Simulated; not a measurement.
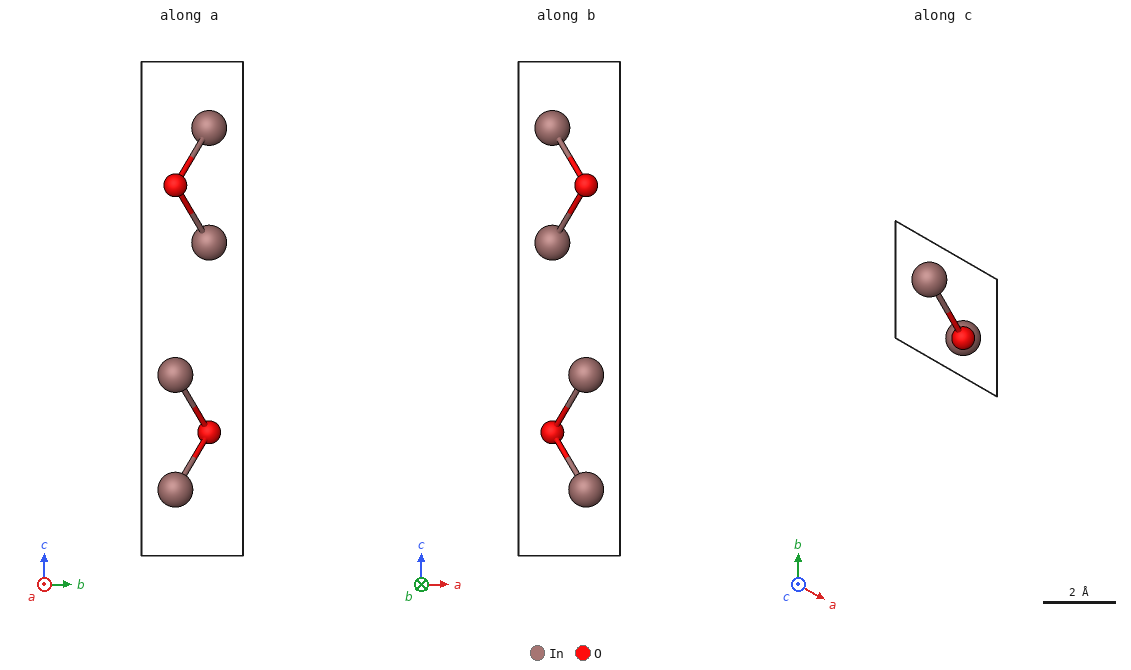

View along the a axis, along the b axis and along the c axis, drawn as a ball-and-stick model. The conventional unit cell is outlined; an atom on or near a face, edge or corner is repeated at each equivalent position.

Lattice parameters: a = 3.2718 Å, b = 3.2718 Å, c = 13.7973 Å, α = 90.000°, β = 90.000°, γ = 120.000°.

Question: Convert the drawing into a CIF in P1 with every atom of the cell, with free fractional coordinates to two decimals.

Answer:
```cif
data_structure
_symmetry_space_group_name_H-M 'P 1'
_symmetry_Int_Tables_number 1
_cell_length_a 3.2718
_cell_length_b 3.2718
_cell_length_c 13.7973
_cell_angle_alpha 90.000
_cell_angle_beta 90.000
_cell_angle_gamma 120.000
_cell_volume 127.91
loop_
_atom_site_label
_atom_site_type_symbol
_atom_site_fract_x
_atom_site_fract_y
_atom_site_fract_z
_atom_site_occupancy
In1 In 0.3333 0.6667 0.63 1
In2 In 0.6667 0.3333 0.13 1
In3 In 0.6667 0.3333 0.37 1
In4 In 0.3333 0.6667 0.87 1
O1 O 0.3333 0.6667 0.25 1
O2 O 0.6667 0.3333 0.75 1
```

It derives from a structure type filled with these elements by a generator (whether the compound takes this form wasn't checked). What is shown is the relaxed result from DFT PBE, scalar-relativistic, plane waves, PAW.

The PBE cell relaxation behind this (6 atoms in its input) took 6 min (wall time) on one thread of Arm Neoverse N1, with a peak memory of 0.58 GiB. The command was `dft run input.yaml --threads 1 --pin off --max-ram 2048MiB --backend cpu --events-out ev --progress --plain --runs-dir out`. The host was shared, so the time is rough. The program was a development build.
